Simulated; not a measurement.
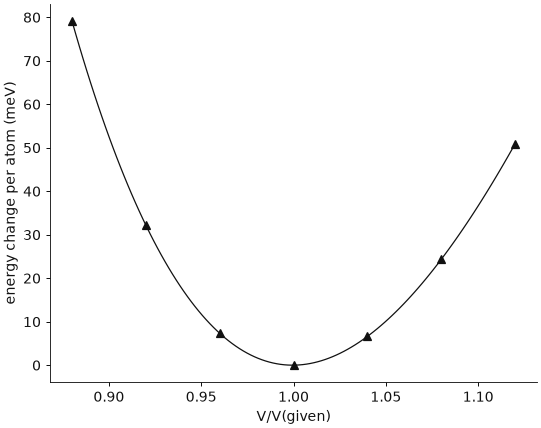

The figure shows the energy change per atom against V/V(given).

Method: plane-wave DFT, scalar-relativistic PAW made under PBE with cores redone for the functional, no dispersion; the given relaxed cell is scaled uniformly, energy at zero smearing counts from the unscaled cell, pressure at the given Fermi-Dirac smearing is positive in compression. Level: BLYP, no spin polarisation.

For which of these solids was it computed?
A. Se, Pm-3m (No. 221), 24.6 Å³/atom
B. Y, Pm-3m (No. 221), 36.7 Å³/atom
C. Ru, Pm-3m (No. 221), 16.7 Å³/atom

Answer. A, Se: energy change per atom from 0.00 meV to 79.17 meV, V0 24.6 Å³/atom, B0 56.6 GPa. The others give: Ru, energy change per atom from 0 meV to 178 meV, V0 16.64 Å³/atom, B0 190 GPa; Y, energy change per atom from 0.00 meV to 41.26 meV, V0 36.32 Å³/atom, B0 24.5 GPa.

Time and hardware: 21 timed runs behind this (BLYP equation of state) took 0.47 to 1.5 s of wall time each (median 0.72 s), on 2 threads of Arm Neoverse V1 (where recorded). Some hosts were shared, and the program was a development build.
